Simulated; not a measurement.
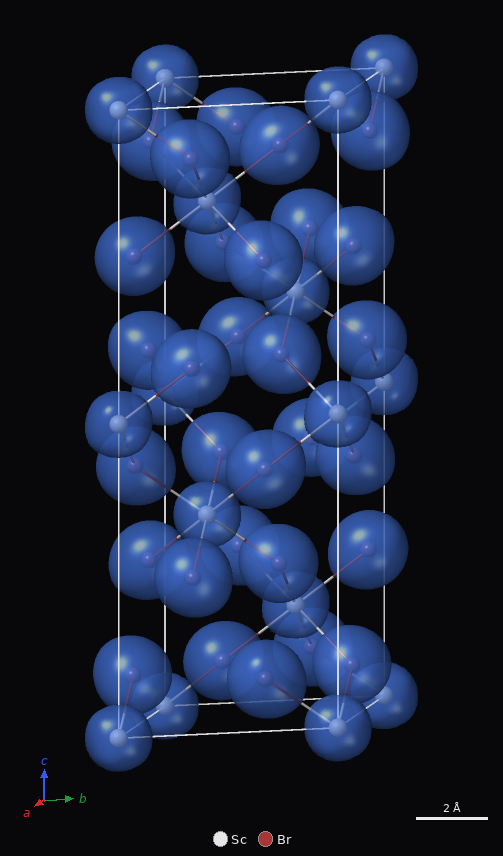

Figure 1: ScBr₃. Isosurface of the valence charge density (pseudo) at 0.4 e/Å³ (blue), seen slightly off an axis. Sticks mark near contacts.

Space group R-3c; a cell that goes back to a database of computed crystals (as listed there, or changed since), not necessarily the ambient phase; started from the ReO3-167 prototype, which need not be the ambient phase.

Theory: DFT, r2SCAN+rVV10, plane waves, PAW.

In a PAW calculation such maps are meaningful between the atoms, not at the nuclei.

```
Sc Br
1.0
     6.58250    0.00000    0.00000
    -3.29125    5.70061    0.00000
     0.00000    0.00000   18.06668
Sc Br
6 18
Cartesian
  0.0000 0.0000 0.0000
  3.2913 1.9002 6.0222
  0.0000 3.8004 12.0445
  0.0000 3.8004 3.0112
  0.0000 0.0000 9.0333
  3.2913 1.9002 15.0555
  2.1792 3.7745 4.5167
  -1.1121 5.6747 10.5388
  5.4705 1.8742 16.5612
  1.1121 5.6747 1.5055
  1.1120 1.8742 7.5278
  -2.1792 3.7745 13.5500
  1.0671 1.9002 1.5055
  4.3584 3.8004 7.5278
  4.3584 0.0000 13.5500
  2.2241 0.0000 4.5167
  -1.0671 1.9002 10.5388
  2.2241 3.8004 16.5612
  -1.1120 1.9261 4.5167
  2.1792 3.8264 10.5388
  2.1792 0.0259 16.5612
  -2.1792 3.8264 1.5055
  4.4033 0.0259 7.5278
  1.1120 1.9261 13.5500
```

### How is the density connected at this value?

At this value the density breaks into separate islands; it holds about 70 % of the electrons treated as valence (semicore included). It bridges none of the near contacts. It is pinched off along the sampled Sc–Br (2.65 Å) contacts. On the grid the lowest density along these lines, outside the cores, is 0.3 e/Å³ (Sc–Br, 2.65 Å).

Timing: the r2SCAN+rVV10 single point behind this (8 atoms in its input) needed 20 s of wall time on 4 threads of Arm Neoverse V1, with a peak memory of 1.7 GiB. Command: `dft run input.yaml --threads 4 --pin off --max-ram 4608MiB --backend cpu --events-out ev --progress --plain --runs-dir out`. The host was shared, and the program was a development build.
